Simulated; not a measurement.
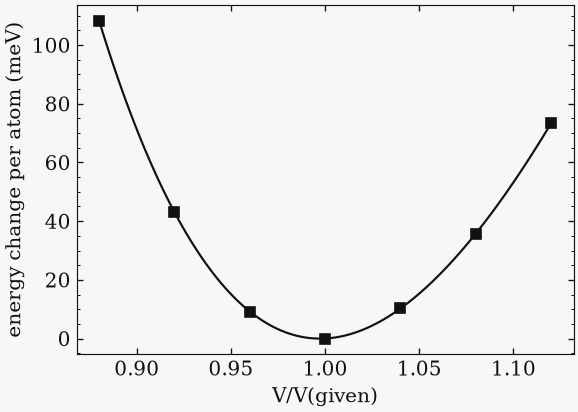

The plot gives the computed energy change per atom against V/V(given).

How it was computed, with an electronic-structure code: plane-wave DFT, scalar-relativistic PAW made under PBE with cores redone for the functional, no dispersion; the given relaxed cell is scaled uniformly, energy at zero smearing counts from the unscaled cell, pressure at the given Fermi-Dirac smearing is positive in compression. Level: BLYP, no spin polarisation.

> For which of these solids was it computed?
A. Cs, P6_3/mmc (No. 194), 124.8 Å³/atom
B. Ni, P6_3/mmc (No. 194), 11.4 Å³/atom
C. Cu, Fd-3m (No. 227), 20.5 Å³/atom

B, Ni: energy change per atom from 0 meV to 108 meV, V0 11.4 Å³/atom, B0 172 GPa. The others give: Cs, energy change per atom from 0.00 meV to 12.02 meV, V0 125.4 Å³/atom, B0 1.6 GPa; Cu, energy change per atom from 0.00 meV to 52.61 meV, V0 20.47 Å³/atom, B0 43.9 GPa.

For Ni, limits of the calculation: held non-magnetic: a magnetic state may lie lower.

Timing: 21 timed runs behind this (BLYP equation of state; inputs of 2 to 4 atoms) needed 0.74 to 29 s of wall time each (median 5.3 s), on 2 threads of AMD EPYC 7R43 (Zen 3) or AMD EPYC 9R45 (Zen 5), where recorded. Some hosts were shared with other jobs. The program was a development build.
